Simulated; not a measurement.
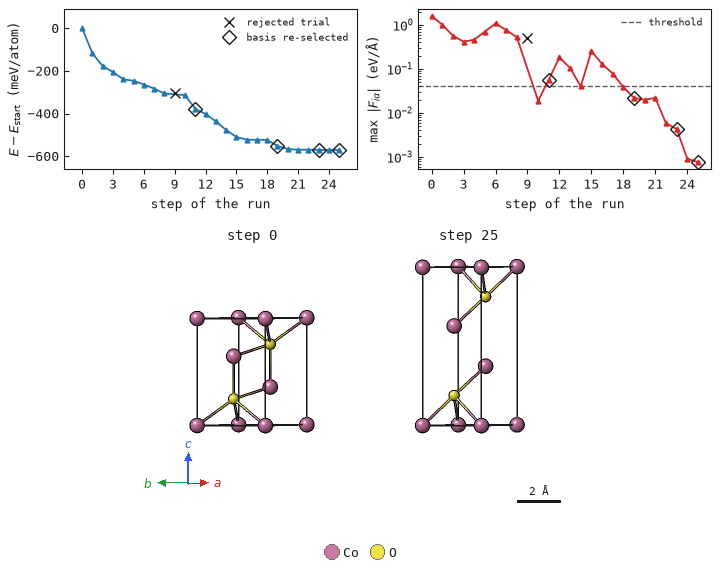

First and last geometry of a relaxation of a crystal of Co3O2 (built on the A-type sesquioxide_164 type) (coarse preliminary run), with the history of the run. A ball-and-stick model of the cell of the calculation, seen from a free direction.

Case: anti-A-type sesquioxide type (P-3m1, No. 164).

All numbers below come from DFT PBE, scalar-relativistic, plane waves, PAW. Settings: plane-wave cutoff 420 eV; k-point mesh 6 × 6 × 4; occupations gaussian; smearing width 0.1 eV; collinear spin; cell and atoms relaxed; force threshold 0.04 eV/Å; at most 70 steps.

Question: What do the curves and the structures tell?

Answer: It converged. Over 20 accepted moves (25 points after the start) the energy falls by 571 meV per atom. Largest force component: 1.6 eV/Å at the start, 0.00076 eV/Å at the end. The pressure goes from 40.44 to 0.01 GPa. The line search rejected the trial step at point 9 of the run, counted from 0. The SCF was repeated 4 times at an unchanged geometry on a basis and grid sized afresh for the cell, which shifted the energy by 64.7 meV per atom at most. The largest moves relative to the cell, 0.42 Å, are those of O atoms. By element the largest moves are O 0.42 Å, Co 0.13 Å. Cell: a = b 3.201 → 2.756 Å (−13.9 %), c 4.980 → 7.364 Å (+47.9 %). Volume +9.7 %. Among the contacts that change: Co–O 1.992 → 3.236 Å, Co–O 1.927 → 2.089 Å, Co–Co 2.345 → 2.464 Å, Co–O 2.214 → 2.111 Å. Near contacts open: Co–O (1.99 → 3.24 Å). Among the angles between lasting bonds that change: O–Co–O 112.3° → 82.5°, Co–O–Co 112.3° → 82.5°, Co–O–Co 75.9° → 98.0°. The space group stays P-3m1 (No. 164). Cost: 97 s on 1 thread of Intel(R) Xeon(R) 6975P-C (Granite Rapids), with other jobs on the host, peak memory 0.42 GiB.

```
step  E − E(0), meV/atom  largest force component, eV/Å  pressure, GPa  volume, Å³/atom                      note
   0                0.00                         1.5869          40.44            8.836                          
   1             -118.19                         1.0077          20.24            9.460                          
   2             -177.65                         0.5696           2.96           10.156                          
   3             -205.59                         0.4167           0.21           10.246                          
   4             -239.63                         0.4588           0.47           10.197                          
   5             -246.49                         0.7060          -0.23           10.184                          
   6             -263.95                         1.0762          -3.67           10.118                          
   7             -282.95                         0.7629          -5.68           10.100                          
   8             -306.05                         0.5225          -2.76            9.791                          
   9             -304.79                         0.5017           3.53            9.623                  rejected
  10             -313.53                         0.0189          -0.07            9.684                          
  11             -378.28                         0.0573           8.73            9.684  same geometry, new basis
  12             -402.06                         0.1820           5.70            9.837                          
  13             -436.47                         0.1047           4.51            9.860                          
  14             -477.03                         0.0401           2.02            9.903                          
  15             -509.83                         0.2549           0.77            9.802                          
  16             -522.74                         0.1293          -1.04            9.665                          
  17             -523.33                         0.0786           0.96            9.599                          
  18             -523.40                         0.0385          -0.01            9.628                          
  19             -552.61                         0.0220           4.29            9.628  same geometry, new basis
  20             -566.55                         0.0199           2.13            9.648                          
  21             -569.84                         0.0219          -0.11            9.683                          
  22             -569.86                         0.0058          -0.09            9.694                          
  23             -570.93                         0.0043           0.11            9.694  same geometry, new basis
  24             -571.02                         0.0009           0.01            9.690                          
  25             -571.02                         0.0008           0.01            9.690  same geometry, new basis
```
